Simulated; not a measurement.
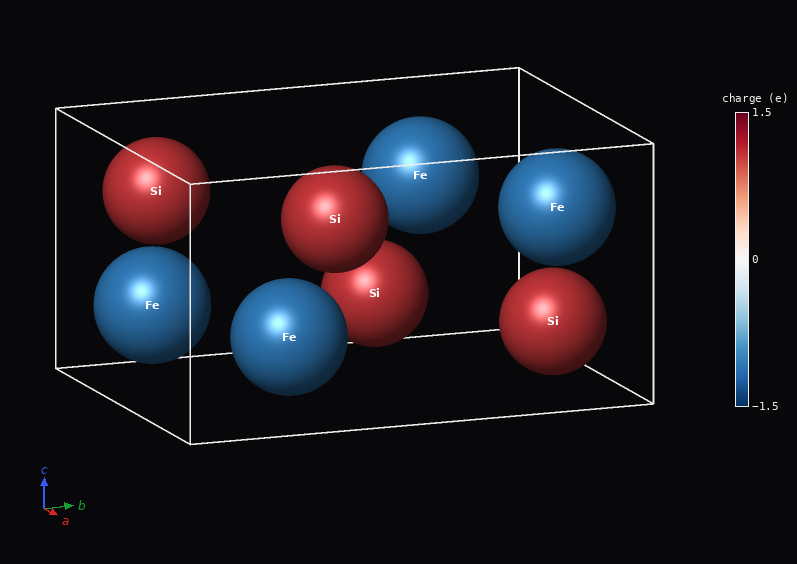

Shown here is a spheres-only view of the crystal, taken slightly off an axis. The frame is the simulation cell; atoms at its boundary are shown with their periodic copies. The atoms of this FeSi cell are coloured by their Bader charge.

Level of theory: DFT, PAW plane waves, PBE, spin-orbit. Settings were plane waves to 420 eV, k-point mesh 4×3×5, Fermi-Dirac smearing of 0.1 eV, spinor wavefunctions. The state is ferromagnetic. The pressure of the cell is 37 GPa.

> What do the colours say about charge transfer?

Most positive: Si; most negative: Fe. Charges: about Fe -1.1 e; Si +1.1 e.

The geometry is that of a generated cell, made by putting these elements into a known structure type (the compound may or may not exist in this form), without relaxation. The program was used for an electronic-structure calculation on it.

At this level of theory the cell isn't at rest (compressed, at 37 GPa and force components up to 6.2 eV/Å), so its distances can differ from those at equilibrium, the more so the softer the solid, and its magnetic state may change on relaxation.

Cost: the run behind this (8 atoms in its input) needed 1.8 min of wall time on 4 threads (processor not recorded). The program was a development build.
